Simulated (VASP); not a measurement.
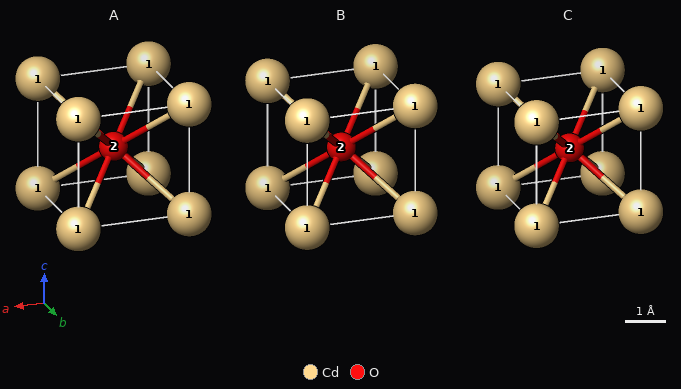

3 geometries from one relaxation of a crystal of CdO (a generated structure, set up in Pm-3m), in shuffled order. A ball-and-stick model of the cell of the calculation, seen from a free direction.

The run lets cell and atoms move.

Computed with Kohn-Sham DFT of a periodic cell, PBE, VASP PAW PBE potentials, recommended (VASP). Set-up: plane-wave cutoff 520 eV; k-point mesh 6 × 6 × 6; occupations gaussian; smearing width 0.1 eV; no spin polarisation.

Question: Order the frames from highest to lowest energy.

Answer: C, A, B. They are steps 0, 1, 15, at +64.6 meV per atom, +28.4 meV per atom relative to the last. The energy falls by 64.6 meV per atom in 15 geometry steps. All forces vanish by symmetry, so only the cell relaxes. Pressure: 18.00 GPa at the start and 0.01 GPa at the end. No atom moves by more than 0.005 Å relative to the cell. Cell: a = b = c 2.837 → 2.939 Å (+3.6 %). Volume +11.1 %. Some distances before and after: Cd1–Cd1 2.837 → 2.939 Å, Cd1–O2 2.457 → 2.545 Å. The space group stays Pm-3m (No. 221). The volume changes by over a tenth within one run on a fixed set of plane waves, so the end point should be relaxed again from the new cell.

The PBE cell relaxation behind this (2 atoms in its input) took 44 s of wall time on one MPI rank of Intel Xeon Platinum 8488C (Sapphire Rapids). Command: `mpirun -np 1 vasp_std > vasp.out`. The host was shared with other jobs.
